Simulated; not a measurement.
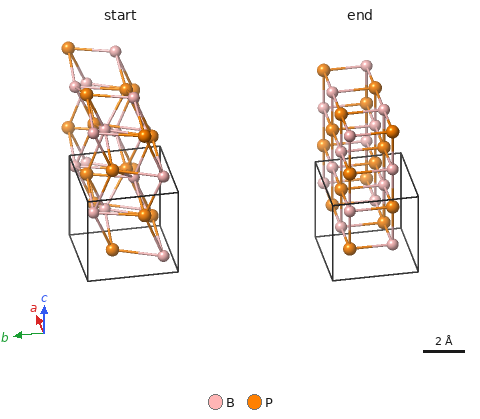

The structure of a crystal of BP (built on the FeSi-198 type type) before (left) and after (right) a relaxation, at one scale.

A ball-and-stick model of the cell of the calculation, repeated 2 × 1 × 2 with one cell outlined, seen from a free direction.

Computed with an electronic-structure code, DFT, PBEsol, plane waves, PAW.

Input
```yaml
crystal:
  lattice:
    - [4.53214477, 0.0, 0.0]
    - [0.0, 4.53214477, 0.0]
    - [0.0, 0.0, 4.53214477]
  atoms:
    - { symbol: B, position: [0.86308769, 0.63691231, 0.36308769] }
    - { symbol: B, position: [0.63691231, 0.36308769, 0.86308769] }
    - { symbol: B, position: [0.36308769, 0.86308769, 0.63691231] }
    - { symbol: B, position: [0.13691231, 0.13691231, 0.13691231] }
    - { symbol: P, position: [0.15869827, 0.34130173, 0.65869827] }
    - { symbol: P, position: [0.34130173, 0.65869827, 0.15869827] }
    - { symbol: P, position: [0.65869827, 0.15869827, 0.34130173] }
    - { symbol: P, position: [0.84130173, 0.84130173, 0.84130173] }
kpoints:
  mp_grid: { grid: [6, 6, 6] }
hamiltonian:
  xc: pbesol
scf:
  occupations: { method: fermi_dirac, width: 0.03 }
relax:
  f_tol: 0.01
  cell: {}
  max_steps: 120
```

Run as
```bash
dft run input.yaml --threads 4 --pin off --max-ram 4608MiB --backend cpu --events-out ev --progress --plain --runs-dir out
```

Describe what moved and what it gained.

The largest moves relative to the cell, 0.84 Å, are those of B1, B2, B3 and B4. B4 goes along [1 1 1]. By element the largest moves are B 0.84 Å, P 0.68 Å. The volume changes by −15.3 %, with a = b = c 4.532 → 4.288 Å (−5.4 %). Among the contacts that change: B1–P5 2.321 → 3.714 Å, B1–P6 2.542 → 2.144 Å, B1–P6 (another image) 2.359 → 2.144 Å. Bonds break, among them: B1–P5 (2.32 → 3.71 Å), B2–P6 (2.32 → 3.71 Å), B3–P7 (2.32 → 3.71 Å), B4–P8 (2.32 → 3.71 Å). Among the angles between lasting bonds that change: P5–B2–P7 112.5° → 90.0°, B1–P7–B2 72.2° → 90.0°. The space group (tolerance 0.01 Å) goes from P2_13 (No. 198) to Fm-3m (No. 225). The energy falls by 837 meV per atom in 18 accepted moves (20 points after the start). The largest force component goes from 0.99 to 0.00012 eV/Å. The pressure goes from −15.12 to 0.00 GPa. The SCF was repeated twice at an unchanged geometry on a basis and grid sized afresh for the cell, which shifted the energy by 0.6 meV per atom at most.

Time and hardware: the PBEsol relaxation behind this (8 atoms in its input) took 26 s of wall time on 4 threads of Arm Neoverse V1, with a peak memory of 0.34 GiB. The host was shared with other jobs. The program was a development build.
